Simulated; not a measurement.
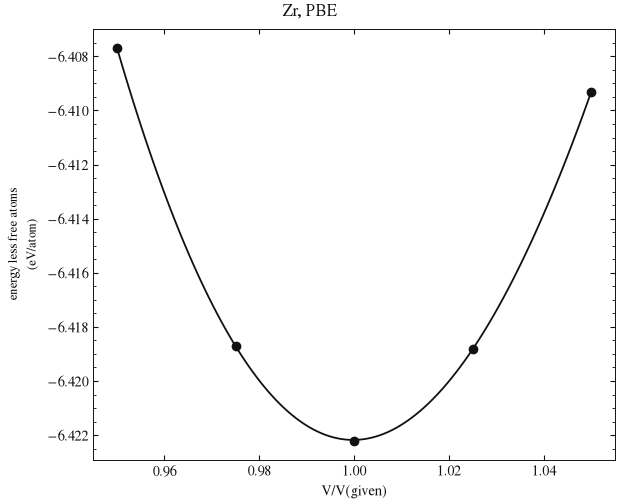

The figure shows the energy less free atoms against V/V(given) for Zr, space group Pm-3m (No. 221).

Structure:
```xyz
1
Lattice="2.9205 0.0000 0.0000 0.0000 2.9205 0.0000 0.0000 0.0000 2.9205" Properties=species:S:1:pos:R:3 pbc="T T T"
Zr    0.0000    0.0000    0.0000
```

Computed with an electronic-structure code: periodic Kohn-Sham DFT of a crystal at fixed atoms, scaled to the stated factor times the given cell, energy less spherical unpolarised free atoms. Level: PBE.

- method: all-electron LAPW
- relativity: scalar
- k mesh: 13×13×13
- occupations: Fermi–Dirac
- smearing width: 0.05 eV
- basis error target: 0.5 (meV/atom)
- nucleus: Gaussian

V(given) is 24.91 Å³/atom.

How stiff is the solid, and where is its volume at rest?

Answer. A third-order Birch–Murnaghan fit gives V0 = 24.91 Å³/atom, B0 = 70.2 GPa and B′ = 3.1.

The computed values:

| V/V(given) | energy less free atoms (eV/atom) |
| --- | --- |
| 0.950 | −6.4077 |
| 0.975 | −6.4187 |
| 1.000 | −6.4222 |
| 1.025 | −6.4188 |
| 1.050 | −6.4093 |

Cost: 5 timed runs behind this needed 14 to 27 s of wall time each (median 15 s), on one thread of AMD EPYC 7571. Launch command: `dft run input.yaml --threads 1 --pin off --max-ram 2048MiB --backend cpu --events-out ev --progress --plain --runs-dir out`. The hosts were shared, so the times are rough. The program was a development build.
